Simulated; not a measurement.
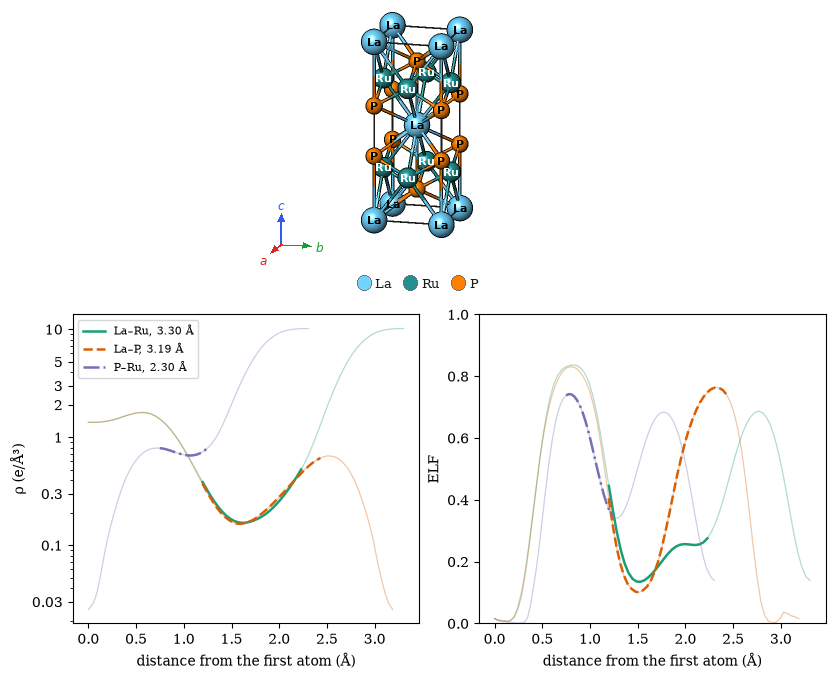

LaP2Ru2. Valence pseudo-density and electron localisation function along straight lines between neighbouring atoms. Thin, pale parts lie inside the atomic spheres. The structure is drawn too.

Space group I4/mmm; a generated structure, not necessarily the stable one; computed without spin polarisation.

Method: DFT LDA, scalar-relativistic, plane waves, PAW.

Core electrons are frozen (PAW), and the valence fields are smoothed inside the atomic spheres.

> What can be read from the curves?

La–Ru (3.30 Å): ρ at the midpoint is about 0.16 e/Å³; the ELF is about 0.15 at the midpoint: no localised pair shows between them.
La–P (3.19 Å): ρ is about 0.16 e/Å³ halfway; the ELF peaks at about 0.75 in the valence shell of P, 0.9 Å from its nucleus, and drops to about 0.10 between the two atoms.
P–Ru (2.30 Å): the density is about 0.7 e/Å³ at the midpoint; the ELF peaks at about 0.75 in the valence shell of P, 0.8 Å from its nucleus, and is about 0.40 at the midpoint.

Timing: the LDA cell relaxation behind this (5 atoms in its input) took 2.5 min of wall time on 2 threads of Intel Xeon Platinum 8375C (Ice Lake), with a peak memory of 0.88 GiB. The host was shared, so the time is rough. The program was a development build.
